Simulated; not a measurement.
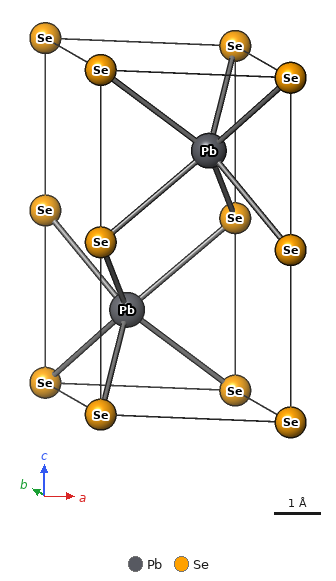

Phonons of crystalline PbSe (a generated structure), space group P6₃/mmc (No. 194), at the zone centre. The picture is a ball-and-stick view of the cell of the calculation, seen slightly off an axis.

The calculation used DFT PBE, scalar-relativistic, plane waves, PAW. Settings: plane-wave cutoff 420 eV; k-point mesh 12 × 12 × 6; occupations gaussian; smearing width 0.01 eV; no spin polarisation.

Frequencies are those without the non-analytic (LO–TO) term.

> Which optical modes does it have, at what frequencies, and is it stable there?

The calculation's cell holds 4 atoms, so there are 9 optical modes, in 6 levels. The optical modes span A₂u + E₂g + E₁u + E₂u + B₁g + B₂u. One level is unstable (imaginary frequency).

```csv
level,symmetry,frequency (cm⁻¹),activity
1,A₂u,53i,infrared-active
2,E₂g,53,Raman-active
3,E₁u,74,infrared-active
4,E₂u,79,silent
5,B₁g,100,silent
6,B₂u,145,silent
```

The modes drawn as arrows (one member of each degenerate set):

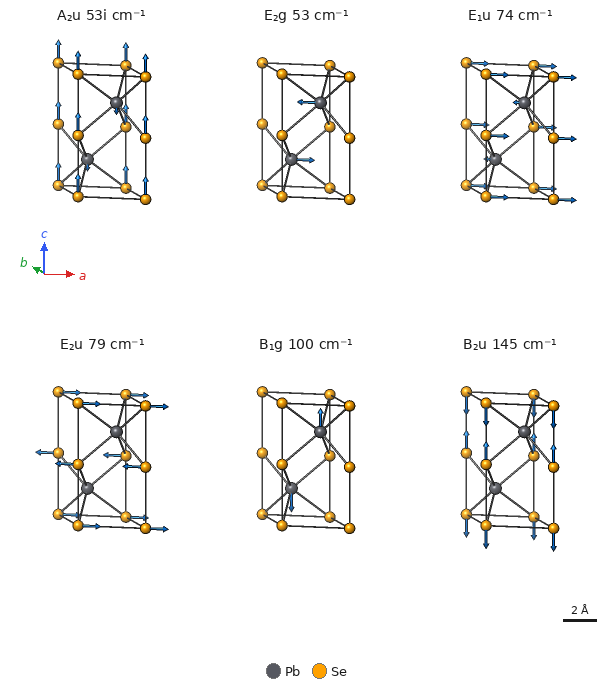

Timing: the PBE phonon run behind this took 19 min on one thread of Arm Neoverse V2, with a peak memory of 2.1 GiB. The command was `dft run input.yaml --threads 1 --pin off --max-ram 3072MiB --backend cpu --events-out ev --progress --plain --runs-dir out`. The host was shared with other jobs. The program was a development build.
